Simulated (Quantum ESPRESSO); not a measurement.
# Run report: Ti2AlC, projected density-of-states run (part 4 of 4)

The same run, continued: Ti2AlC (P6₃/mmc, 8 atoms in the cell); Kohn-Sham DFT of a periodic cell, PBEsol, SSSP 1.3 efficiency PBE, no spin polarisation (Quantum ESPRESSO 7.5); cutoff 748.31 eV, 16×16×4 k-mesh, cold smearing of 0.1 eV. The structure was built on a prototype by a generator; it need not be a known phase.

Geometry of the input (Å; fractional positions):
```
3.0400  0.0000  0.0000
-1.5200  2.6327  0.0000
0.0000  0.0000  13.5900
Ti 0.3333  0.6667  0.0840
Ti 0.6667  0.3333  0.9160
Ti 0.6667  0.3333  0.5840
Ti 0.3333  0.6667  0.4160
Al 0.3333  0.6667  0.7500
Al 0.6667  0.3333  0.2500
C  0.0000  0.0000  0.0000
C  0.0000  0.0000  0.5000
```

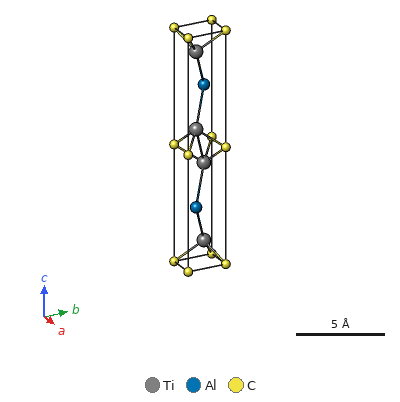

Fig. 1: The input geometry (ball-and-stick view of the cell of the calculation, seen slightly off an axis).

What the program printed, continued
```
   -44.5403 -44.5403 -44.5144 -44.5143 -21.1426 -21.1421 -21.0973 -21.0967
   -20.8979 -20.8973 -20.8576 -20.8570 -20.7832 -20.7825 -20.7250 -20.7248
     1.9905   1.9932   6.8516   7.0783   7.8008   8.1086   8.8734   8.9059
     8.9664   9.1185   9.9378  10.0966  10.6166  10.7478  10.9677  11.1351
    12.9698  13.1380  13.6384  13.8567  14.2461  14.5834  14.8890  15.1099
    15.1844  15.2619

          k = 0.1741 0.7035-0.1558 (  5072 PWs)   bands (ev):

   -44.5403 -44.5403 -44.5143 -44.5143 -21.1424 -21.1424 -21.0970 -21.0970
   -20.8976 -20.8976 -20.8573 -20.8573 -20.7828 -20.7828 -20.7249 -20.7249
     1.9918   1.9918   6.9485   6.9485   7.9698   7.9698   8.8899   8.8899
     9.0409   9.0409  10.0098  10.0098  10.6851  10.6851  11.0567  11.0567
    13.0646  13.0646  13.7081  13.7081  14.4054  14.4054  15.0200  15.0200
    15.3210  15.3210

          k = 0.1741 0.8040 0.0000 (  5072 PWs)   bands (ev):

   -44.5364 -44.5364 -44.5145 -44.5145 -21.1463 -21.1457 -21.1090 -21.1081
   -20.8845 -20.8840 -20.8791 -20.8780 -20.7857 -20.7847 -20.7281 -20.7279
     2.0388   2.0423   6.9344   7.1104   8.4429   8.5698   8.8253   8.8486
     8.9364   8.9486   9.3537   9.7069  10.6462  10.7114  10.9945  11.1140
    12.9481  13.3605  13.5331  14.0014  14.3011  14.7997  14.8093  15.0739
    15.1327  15.2308

          k = 0.1741 0.8040 0.0779 (  5071 PWs)   bands (ev):

   -44.5364 -44.5364 -44.5145 -44.5145 -21.1462 -21.1458 -21.1089 -21.1082
   -20.8845 -20.8841 -20.8789 -20.8782 -20.7856 -20.7849 -20.7280 -20.7279
     2.0393   2.0418   6.9573   7.0812   8.4604   8.5489   8.8177   8.8319
     8.9666   8.9849   9.3763   9.6314  10.6571  10.6997  11.0240  11.1093
    12.9827  13.2746  13.6009  13.9145  14.3655  14.6477  14.9568  15.1661
    15.1910  15.2367

          k = 0.1741 0.8040-0.1558 (  5066 PWs)   bands (ev):

   -44.5364 -44.5364 -44.5145 -44.5145 -21.1460 -21.1460 -21.1085 -21.1085
   -20.8843 -20.8843 -20.8785 -20.8785 -20.7852 -20.7852 -20.7280 -20.7280
     2.0405   2.0405   7.0161   7.0161   8.5030   8.5030   8.8170   8.8170
     9.0042   9.0042   9.4783   9.4783  10.6779  10.6779  11.0783  11.0783
    13.1045  13.1045  13.7529  13.7529  14.4957  14.4957  15.0920  15.0920
    15.3207  15.3207

          k = 0.2611 0.4523 0.0000 (  5047 PWs)   bands (ev):

   -44.5645 -44.5644 -44.5184 -44.5183 -21.1379 -21.1367 -20.9874 -20.9864
   -20.9042 -20.9035 -20.7806 -20.7795 -20.7622 -20.7618 -20.7164 -20.7162
     1.6092   1.6232   5.8375   5.8833   7.6367   8.0798   8.1857   8.6325
     8.9252   9.2202  10.4891  10.7221  10.9725  11.6850  11.7247  11.8852
    12.1739  12.7586  13.2547  13.9560  13.9903  14.2387  14.4515  14.5015
    15.0919  16.0262

          k = 0.2611 0.4523 0.0779 (  5047 PWs)   bands (ev):

   -44.5645 -44.5644 -44.5184 -44.5183 -21.1377 -21.1368 -20.9872 -20.9865
   -20.9041 -20.9036 -20.7805 -20.7796 -20.7621 -20.7619 -20.7164 -20.7162
     1.6113   1.6211   5.8444   5.8768   7.6688   7.9203   8.3590   8.6117
     8.9481   9.1556  10.5348  10.6950  11.0254  11.4357  11.8133  12.0976
    12.1179  12.6694  13.3446  13.8392  14.0425  14.2998  14.4307  14.4365
    15.1744  15.6738

          k = 0.2611 0.4523-0.1558 (  5034 PWs)   bands (ev):

   -44.5644 -44.5644 -44.5184 -44.5184 -21.1373 -21.1373 -20.9869 -20.9869
   -20.9038 -20.9038 -20.7801 -20.7801 -20.7620 -20.7620 -20.7163 -20.7163
     1.6162   1.6162   5.8607   5.8607   7.7649   7.7649   8.5287   8.5287
     9.0302   9.0302  10.6236  10.6236  11.1862  11.1862  11.9452  11.9452
    12.4275  12.4275  13.5756  13.5756  14.2257  14.2257  14.3973  14.3973
    15.3831  15.3831

          k = 0.2611 0.5528 0.0000 (  5042 PWs)   bands (ev):

   -44.5515 -44.5515 -44.5154 -44.5153 -21.1309 -21.1300 -21.0287 -21.0278
   -20.9310 -20.9303 -20.8078 -20.8070 -20.7789 -20.7782 -20.7346 -20.7342
     1.8282   1.8342   6.4356   6.5720   7.5004   7.9859   8.5330   8.7889
     8.8210   9.1523  10.5709  10.7205  10.7948  11.2767  11.5452  11.7079
    12.2550  12.4742  13.4985  13.7408  13.9387  14.4581  14.6164  14.8259
    15.0927  15.4648

          k = 0.2611 0.5528 0.0779 (  5039 PWs)   bands (ev):

   -44.5515 -44.5515 -44.5154 -44.5154 -21.1308 -21.1301 -21.0286 -21.0279
   -20.9309 -20.9304 -20.8077 -20.8071 -20.7788 -20.7783 -20.7346 -20.7343
     1.8290   1.8333   6.4526   6.5482   7.5567   7.8818   8.6477   8.7904
     8.8229   9.0772  10.5770  10.6677  10.9091  11.3055  11.4312  11.6596
    12.3358  12.5145  13.4517  13.7838  13.8987  14.3994  14.6302  14.7997
    15.1826  15.5495

          k = 0.2611 0.5528-0.1558 (  5044 PWs)   bands (ev):

   -44.5515 -44.5515 -44.5154 -44.5154 -21.1305 -21.1305 -21.0283 -21.0283
   -20.9306 -20.9306 -20.8074 -20.8074 -20.7786 -20.7786 -20.7344 -20.7344
     1.8312   1.8312   6.4971   6.4971   7.7016   7.7016   8.7835   8.7835
     8.9007   8.9007  10.6097  10.6097  11.1244  11.1244  11.5114  11.5114
    12.4802  12.4802  13.5444  13.5444  14.1608  14.1608  14.7268  14.7268
    15.3762  15.3762

          k = 0.2611 0.6533 0.0000 (  5059 PWs)   bands (ev):

   -44.5404 -44.5403 -44.5143 -44.5143 -21.1273 -21.1266 -21.0653 -21.0644
   -20.9375 -20.9368 -20.8430 -20.8423 -20.7843 -20.7834 -20.7486 -20.7482
     1.9911   1.9938   6.9384   7.3933   7.3977   8.0955   8.6194   8.8129
     8.9110   9.1423  10.4908  10.5711  10.6512  10.8556  11.1059  11.4663
    12.2803  12.6595  13.6937  13.7171  13.8689  14.5393  14.7499  14.8608
    15.0875  15.2113

          k = 0.2611 0.6533 0.0779 (  5052 PWs)   bands (ev):

   -44.5404 -44.5403 -44.5143 -44.5143 -21.1272 -21.1267 -21.0651 -21.0645
   -20.9374 -20.9369 -20.8429 -20.8424 -20.7842 -20.7836 -20.7485 -20.7482
     1.9915   1.9934   6.9704   7.2097   7.6043   8.0047   8.6936   8.8120
     8.9185   9.0896  10.4803  10.5358  10.7140  10.8873  11.1071  11.3860
    12.3700  12.6369  13.5800  13.7204  13.9376  14.4453  14.7752  15.0400
    15.0562  15.2872

          k = 0.2611 0.6533-0.1558 (  5044 PWs)   bands (ev):

   -44.5403 -44.5403 -44.5143 -44.5143 -21.1269 -21.1269 -21.0648 -21.0648
   -20.9371 -20.9371 -20.8427 -20.8427 -20.7839 -20.7839 -20.7484 -20.7484
     1.9925   1.9925   7.0636   7.0636   7.8166   7.8166   8.7901   8.7901
     8.9772   8.9772  10.4913  10.4913  10.8296  10.8296  11.2211  11.2211
    12.5356  12.5356  13.5801  13.5801  14.1891  14.1891  14.9450  14.9450
    15.2739  15.2739

          k = 0.2611 0.7538 0.0000 (  5070 PWs)   bands (ev):

   -44.5332 -44.5332 -44.5148 -44.5148 -21.1240 -21.1234 -21.0883 -21.0874
   -20.9340 -20.9334 -20.8681 -20.8673 -20.7838 -20.7829 -20.7584 -20.7580
     2.0774   2.0794   7.1639   7.3350   8.1814   8.5499   8.6074   8.8084
     8.9921   9.1085   9.6770  10.0138  10.7754  10.8932  10.9733  11.2938
    12.2318  12.9352  13.6639  13.8861  13.9736  14.5461  14.6071  14.8291
    15.1322  15.1709

          k = 0.2611 0.7538 0.0779 (  5058 PWs)   bands (ev):

   -44.5332 -44.5332 -44.5148 -44.5148 -21.1239 -21.1235 -21.0882 -21.0876
   -20.9339 -20.9335 -20.8680 -20.8674 -20.7837 -20.7830 -20.7583 -20.7581
     2.0777   2.0791   7.1853   7.3053   8.2191   8.4370   8.7147   8.8101
     8.9905   9.0851   9.7172   9.9540  10.7800  10.8436  11.0582  11.2683
    12.3199  12.8132  13.6554  13.7788  14.1016  14.4812  14.7698  14.8877
    15.1256  15.2036

          k = 0.2611 0.7538-0.1558 (  5072 PWs)   bands (ev):

   -44.5332 -44.5332 -44.5148 -44.5148 -21.1237 -21.1237 -21.0879 -21.0879
   -20.9337 -20.9337 -20.8677 -20.8677 -20.7834 -20.7834 -20.7582 -20.7582
     2.0784   2.0784   7.2414   7.2414   8.3136   8.3136   8.7944   8.7944
     9.0241   9.0241   9.8266   9.8266  10.7994  10.7994  11.1818  11.1818
    12.5509  12.5509  13.6841  13.6841  14.2947  14.2947  14.9999  14.9999
    15.1628  15.1628

          k = 0.3481 0.6030 0.0000 (  5055 PWs)   bands (ev):

   -44.5404 -44.5403 -44.5143 -44.5143 -21.1213 -21.1206 -21.0420 -21.0411
   -20.9640 -20.9634 -20.8268 -20.8261 -20.7963 -20.7956 -20.7563 -20.7556
     1.9916   1.9939   7.0510   7.2207   7.5356   8.0801   8.4469   8.7777
     8.9114   9.1498  10.6884  10.7176  10.7840  10.8716  11.3691  11.6803
    11.8552  12.3922  13.4688  13.7180  13.8257  14.4288  14.7568  14.7974
    15.0595  15.2329

          k = 0.3481 0.6030 0.0779 (  5044 PWs)   bands (ev):

   -44.5404 -44.5404 -44.5143 -44.5143 -21.1212 -21.1207 -21.0419 -21.0413
   -20.9639 -20.9635 -20.8267 -20.8262 -20.7962 -20.7957 -20.7562 -20.7557
     1.9920   1.9936   7.0675   7.1803   7.6083   7.9594   8.5669   8.7704
     8.9204   9.0921  10.6379  10.6694  10.8964  10.9573  11.3189  11.4794
    12.0623  12.3736  13.4389  13.6731  13.8476  14.3863  14.6987  15.0125
    15.0227  15.3234

          k = 0.3481 0.6030-0.1558 (  5056 PWs)   bands (ev):

   -44.5404 -44.5404 -44.5143 -44.5143 -21.1209 -21.1209 -21.0416 -21.0416
   -20.9637 -20.9637 -20.8265 -20.8265 -20.7960 -20.7960 -20.7559 -20.7559
     1.9928   1.9928   7.1145   7.1145   7.7690   7.7690   8.7185   8.7185
     8.9767   8.9767  10.6265  10.6265  11.0268  11.0268  11.2887  11.2887
    12.2749  12.2749  13.4856  13.4856  14.1089  14.1089  14.8954  14.8954
    15.2436  15.2436

          k = 0.3481 0.7035 0.0000 (  5066 PWs)   bands (ev):

   -44.5314 -44.5313 -44.5152 -44.5151 -21.1070 -21.1063 -21.0578 -21.0569
   -20.9814 -20.9808 -20.8545 -20.8540 -20.7967 -20.7959 -20.7726 -20.7718
     2.0984   2.0993   7.4028   7.5677   7.8604   8.3258   8.5025   8.7791
     9.0191   9.2149  10.2384  10.4591  10.8232  10.9367  10.9645  11.5006
    11.5208  12.6483  13.4771  13.7682  13.9133  14.3034  14.4295  14.8315
    15.1084  15.1499

          k = 0.3481 0.7035 0.0779 (  5061 PWs)   bands (ev):

   -44.5314 -44.5313 -44.5152 -44.5151 -21.1069 -21.1064 -21.0576 -21.0570
   -20.9813 -20.9809 -20.8544 -20.8541 -20.7966 -20.7960 -20.7725 -20.7719
     2.0985   2.0992   7.4202   7.5315   7.9173   8.2050   8.6183   8.7738
     9.0287   9.1713  10.2709  10.4257  10.8262  10.9110  11.0146  11.2705
    11.8353  12.5114  13.4812  13.6642  13.9828  14.3556  14.5343  14.8271
    15.0492  15.2380

          k = 0.3481 0.7035-0.1558 (  5054 PWs)   bands (ev):

   -44.5313 -44.5313 -44.5151 -44.5151 -21.1066 -21.1066 -21.0573 -21.0573
   -20.9811 -20.9811 -20.8543 -20.8543 -20.7963 -20.7963 -20.7722 -20.7722
     2.0988   2.0988   7.4682   7.4682   8.0455   8.0455   8.7347   8.7347
     9.0814   9.0814  10.3486  10.3486  10.8571  10.8571  11.1202  11.1202
    12.1954  12.1954  13.5338  13.5338  14.1701  14.1701  14.8796  14.8796
    14.9903  14.9903

          k = 0.3481 0.8040 0.0000 (  5079 PWs)   bands (ev):

   -44.5272 -44.5272 -44.5165 -44.5164 -21.0937 -21.0931 -21.0726 -21.0716
   -20.9846 -20.9841 -20.8677 -20.8673 -20.7872 -20.7865 -20.7863 -20.7853
     2.1353   2.1360   7.4794   7.5804   8.1209   8.2822   8.8451   9.0525
     9.1341   9.1753   9.7396  10.1000  10.7902  10.8877  10.9947  11.4292
    11.4669  12.7323  13.6122  13.7752  13.9925  14.1972  14.2688  14.8620
    15.0577  15.1218

          k = 0.3481 0.8040 0.0779 (  5067 PWs)   bands (ev):

   -44.5272 -44.5272 -44.5165 -44.5164 -21.0936 -21.0932 -21.0724 -21.0718
   -20.9846 -20.9842 -20.8677 -20.8673 -20.7871 -20.7867 -20.7861 -20.7854
     2.1354   2.1359   7.4926   7.5637   8.1431   8.2561   8.8629   8.9926
     9.1625   9.2135   9.7719  10.0291  10.7903  10.8702  11.0376  11.2342
    11.7757  12.5497  13.5945  13.6981  14.0780  14.2692  14.4600  14.7609
    14.9599  15.1961

          k = 0.3481 0.8040-0.1558 (  5054 PWs)   bands (ev):

   -44.5272 -44.5272 -44.5164 -44.5164 -21.0934 -21.0934 -21.0721 -21.0721
   -20.9844 -20.9844 -20.8675 -20.8675 -20.7869 -20.7869 -20.7857 -20.7857
     2.1357   2.1357   7.5265   7.5265   8.1977   8.1977   8.9144   8.9144
     9.2125   9.2125   9.8827   9.8827  10.8211  10.8211  11.1203  11.1203
    12.1707  12.1707  13.6090  13.6090  14.2356  14.2356  14.7880  14.7880
    14.8652  14.8652

          k = 0.4352 0.7538 0.0000 (  5067 PWs)   bands (ev):

   -44.5241 -44.5241 -44.5180 -44.5180 -21.0759 -21.0752 -21.0508 -21.0499
   -21.0242 -21.0238 -20.8677 -20.8675 -20.7983 -20.7974 -20.7878 -20.7868
     2.1556   2.1558   7.6973   7.7712   7.9294   8.0678   8.8680   9.0754
     9.1623   9.4429   9.9779  10.3428  10.7016  10.8047  10.9254  10.9809
    11.5137  12.6455  13.5671  13.8641  13.9603  13.9776  14.1826  14.8712
    14.9811  15.1644

          k = 0.4352 0.7538 0.0779 (  5062 PWs)   bands (ev):

   -44.5241 -44.5241 -44.5180 -44.5180 -21.0758 -21.0753 -21.0507 -21.0500
   -21.0241 -21.0238 -20.8676 -20.8675 -20.7982 -20.7975 -20.7877 -20.7870
     2.1556   2.1558   7.7061   7.7570   7.9511   8.0473   8.8866   9.0146
     9.2346   9.4158  10.0380  10.3027  10.6527  10.6991  10.9689  11.0001
    11.7077  12.4649  13.5445  13.6913  14.0573  14.1712  14.3673  14.7223
    14.8542  15.1562

          k = 0.4352 0.7538-0.1558 (  5032 PWs)   bands (ev):

   -44.5241 -44.5241 -44.5180 -44.5180 -21.0756 -21.0756 -21.0503 -21.0503
   -21.0240 -21.0240 -20.8676 -20.8676 -20.7978 -20.7978 -20.7873 -20.7873
     2.1557   2.1557   7.7293   7.7293   7.9994   7.9994   8.9391   8.9391
     9.3383   9.3383  10.1800  10.1800  10.6151  10.6151  11.0098  11.0098
    12.0879  12.0879  13.5647  13.5647  14.2226  14.2226  14.6711  14.6711
    14.7688  14.7688

     the Fermi energy is    11.7032 ev

!    total energy              =    -590.06198077 Ry
     estimated scf accuracy    <          1.0E-09 Ry
     smearing contrib. (-TS)   =       0.00004036 Ry
     internal energy E=F+TS    =    -590.06202113 Ry

     The total energy is F=E-TS. E is the sum of the following terms:
     one-electron contribution =    -303.26039087 Ry
     hartree contribution      =     175.25418301 Ry
     xc contribution           =     -85.86401149 Ry
     ewald contribution        =    -296.85300237 Ry
     one-center paw contrib.   =     -79.33879941 Ry

     convergence has been achieved in  16 iterations

     negative rho (up, down):  3.734E-03 0.000E+00

     Forces acting on atoms (cartesian axes, Ry/au):

     atom    1 type  1   force =    -0.00000000   -0.00000000   -0.00635936
     atom    2 type  1   force =     0.00000000    0.00000000    0.00635936
     atom    3 type  1   force =     0.00000000   -0.00000000   -0.00635936
     atom    4 type  1   force =    -0.00000000    0.00000000    0.00635936
     atom    5 type  2   force =     0.00000000   -0.00000000   -0.00000000
     atom    6 type  2   force =    -0.00000000    0.00000000    0.00000000
     atom    7 type  3   force =    -0.00000000    0.00000000   -0.00000000
     atom    8 type  3   force =     0.00000000    0.00000000    0.00000000

     Total force =     0.012719     Total SCF correction =     0.000029

     Computing stress (Cartesian axis) and pressure

     negative rho (up, down):  3.734E-03 0.000E+00
          total   stress  (Ry/bohr**3)                   (kbar)     P=       -1.21
  -0.00001980   0.00000000   0.00000000           -2.91        0.00        0.00
   0.00000000  -0.00001980   0.00000000            0.00       -2.91        0.00
   0.00000000  -0.00000000   0.00001490            0.00       -0.00        2.19

=------------------------------------------------------------------------------=
   JOB DONE.
=------------------------------------------------------------------------------=
```

Key numbers

| quantity | value |
| --- | --- |
| outcome | converged |
| space group (tolerance 0.01 Å) | P6₃/mmc (194) |
| electrons treated | 62 |
| free energy | −8028.2022 eV |
| Fermi energy of the self-consistent step | 11.703 eV |
| gap on the k-point mesh | none (metallic) |
| pressure | −0.12 GPa |
| largest force (length of the vector) | 0.164 eV/Å |
| hardware | 4 threads of AMD EPYC 7571, 64 GiB of memory available, shared host |
| wall time | 26 min (CPU time 1.7 h) |
| peak memory | 1.2 GiB |

Notes

Further notes kept with the run: potentials made for another functional. Notes on the run: eigenvalues not converged; negative rho. Points of doubt noted for this run: potentials made for another functional.
